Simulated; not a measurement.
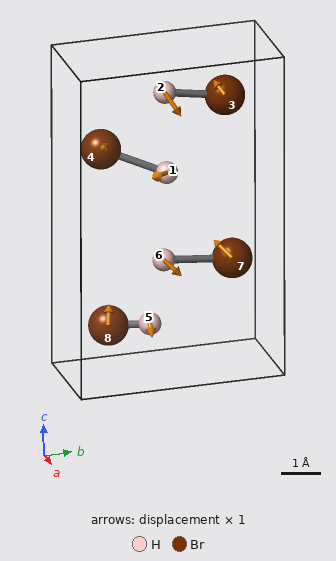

This is a relaxation of a crystal of HBr (built on the TlCl-63 type type). The starting structure is drawn; orange arrows show the displacements (the part carried along by the change of the cell is left out), at their true length.

A ball-and-stick model of the cell of the calculation, reduced to other axes, seen slightly off an axis. Lengths and directions refer to the drawn axes.

Case: shaken.

All numbers below come from DFT, PBEsol, plane waves, PAW.

Input
```yaml
crystal:
  lattice:
    - [2.2186312094, -5.8141953313, 0.0316091428]
    - [2.0845790009, 5.7637981547, -0.0107983058]
    - [0.0416737936, -0.0319262468, 8.544883369]
  atoms:
    - { symbol: H, position: [0.2608266233, 0.7326836469, 0.4117419931] }
    - { symbol: H, position: [0.7477645652, 0.2985697826, 0.0973652572] }
    - { symbol: Br, position: [0.844528715, 0.1132001235, 0.1160829217] }
    - { symbol: Br, position: [0.0641052395, 0.8309675912, 0.3383698097] }
    - { symbol: H, position: [0.2526173448, 0.8068902779, 0.8814406411] }
    - { symbol: H, position: [0.7618806624, 0.3204628977, 0.6219411505] }
    - { symbol: Br, position: [0.8878815267, 0.1283616764, 0.6258847534] }
    - { symbol: Br, position: [0.1184690129, 0.8573126933, 0.8881871648] }
kpoints:
  mp_grid: { grid: [4, 4, 2] }
hamiltonian:
  xc: pbesol
scf:
  occupations: { method: fermi_dirac, width: 0.05 }
relax:
  f_tol: 0.01
  cell: {}
  max_steps: 120
```

Run as
```bash
dft run input.yaml --threads 2 --pin off --max-ram 2211MiB --backend cpu --events-out ev --progress --plain --runs-dir out
```

> What did the optimiser do to the structure, and how much energy did it gain?

The atom that moves furthest relative to the cell is H2 (0.77 Å along [3 2 −2]). By element the largest moves are H 0.77 Å, Br 0.74 Å. The volume changes by −2.1 %, with a 4.304 → 4.219 Å (−2.0 %), b 6.129 → 6.296 Å (+2.7 %), c 8.545 → 8.536 Å (−0.1 %), α 90.2° → 95.0°, β 90.6° → 74.2°, γ 109.2° → 107.3°. Near-neighbour distances that change, for instance: Br3–H5 3.281 → 2.092 Å, H1–Br7 3.200 → 2.089 Å, H6–Br8 3.149 → 2.088 Å, H2–Br4 3.012 → 2.088 Å. The space group stays P1 (No. 1). Over 18 accepted moves (21 points after the start) the energy falls by 5.558 eV per cell of the calculation. Largest force component: 21 eV/Å at the start, 0.0078 eV/Å at the end. Pressure: 1.13 GPa at the start and 0.00 GPa at the end. The line search rejected the trial step at point 17 of the run, counted from 0. The SCF was repeated twice at an unchanged geometry on a basis and grid sized afresh for the cell, which shifted the energy by 3.5 meV per cell of the calculation at most. Cost: 66 s on 2 threads of Arm Neoverse V2 (shared host), peak memory 0.44 GiB.
